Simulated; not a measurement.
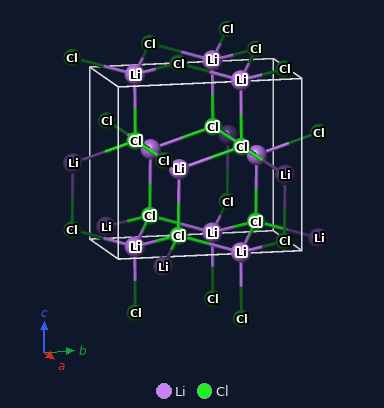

This ball-and-stick model is shown slightly off an axis. The parallelepiped is the conventional unit cell. Every bond is drawn to its end, so some atoms lie outside the box, in fainter colours.

LiCl, space group Cmc2_1 (No. 36), a = 4.089 Å, b = 6.745 Å, c = 6.224 Å, α = 90.00°, β = 90.00°, γ = 90.00°. Its origin is a structure type filled with these elements by a generator (whether the compound takes this form wasn't checked). The cell was then strained or its atoms displaced on purpose. A calculation with the program used it as input.

This one geometry was computed with an electronic-structure code (DFT, plane waves, PAW) at three levels of theory: PBE, HSE06 and r2SCAN. It was relaxed with r2SCAN and then strained.

### How does the band gap change with the level of theory?

PBE: a gap of 5.80 eV, direct; r2SCAN: a gap of 6.45 eV, direct; HSE06: a gap of 7.12 eV, direct.

### Collect the results in a table.

| level | cutoff (eV) | k-mesh of the run's cell | gap (eV) | pressure (GPa) |
| --- | --- | --- | --- | --- |
| PBE | 420 | 12×12×4 | 5.80 | -0.5 |
| HSE06 | 420 | 6×6×4 | 7.12 | -1.0 |
| r2SCAN | 500 | 12×12×4 | 6.45 | -1.2 |

Gaps are taken on the k-mesh, the band path or extra points of each run.

Wall time of the runs with 4 atoms in the input: PBE single point, 5.4 s; r2SCAN single point, 14 s; HSE06 single point, 69 s. They ran on 4 threads of Arm Neoverse V1. Each time covers all that its run computed. The hosts were shared with other jobs. The program was a development build.
